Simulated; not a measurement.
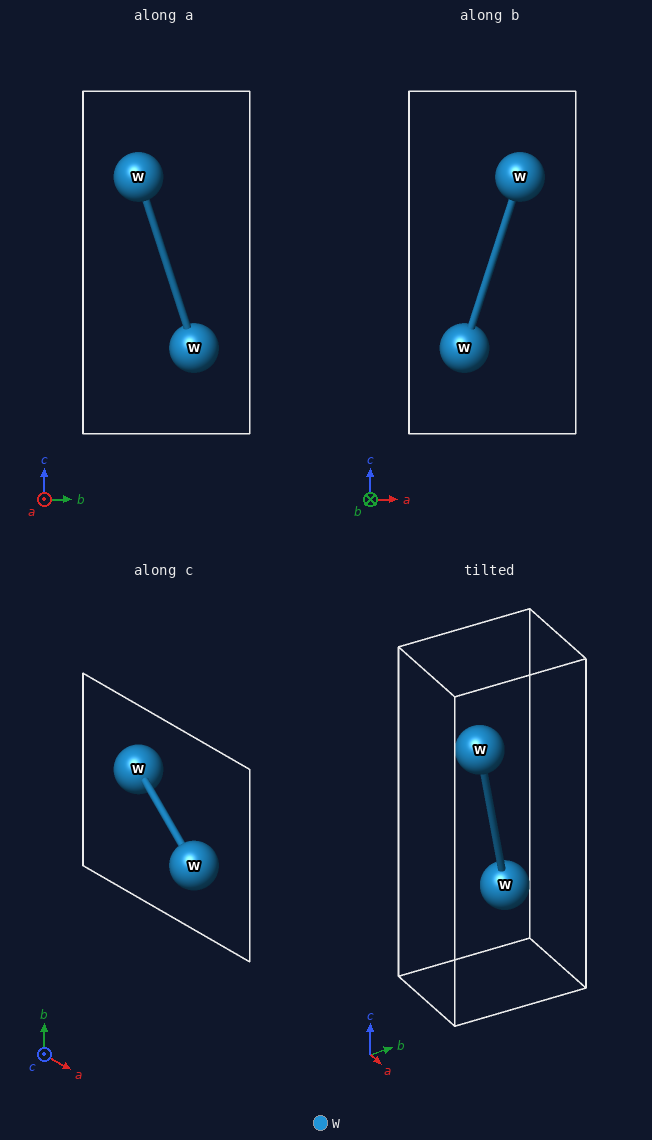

Ball-and-stick drawing of the structure, looking along the a axis, along the b axis, along the c axis and slightly off an axis. The lines enclose the conventional unit cell; boundary atoms appear with their images.

Lattice parameters: a = 2.752 Å, b = 2.752 Å, c = 4.894 Å, α = 90.00°, β = 90.00°, γ = 120.00°.

> Record the structure as a table of Wyckoff sites.

Space group P6_3/mmc (No. 194).
```csv
atom,site,x,y,z
W,2c,0.3333,0.6667,0.2500
```

It goes back to a textbook structure type filled with this element (whether it is the usual form wasn't checked). What is shown is the relaxed result from DFT PBEsol, scalar-relativistic, plane waves, PAW.

Run time: the PBEsol cell relaxation behind this (2 atoms in its input) took 45 s of wall time on one thread (processor not recorded). The program was a development build.
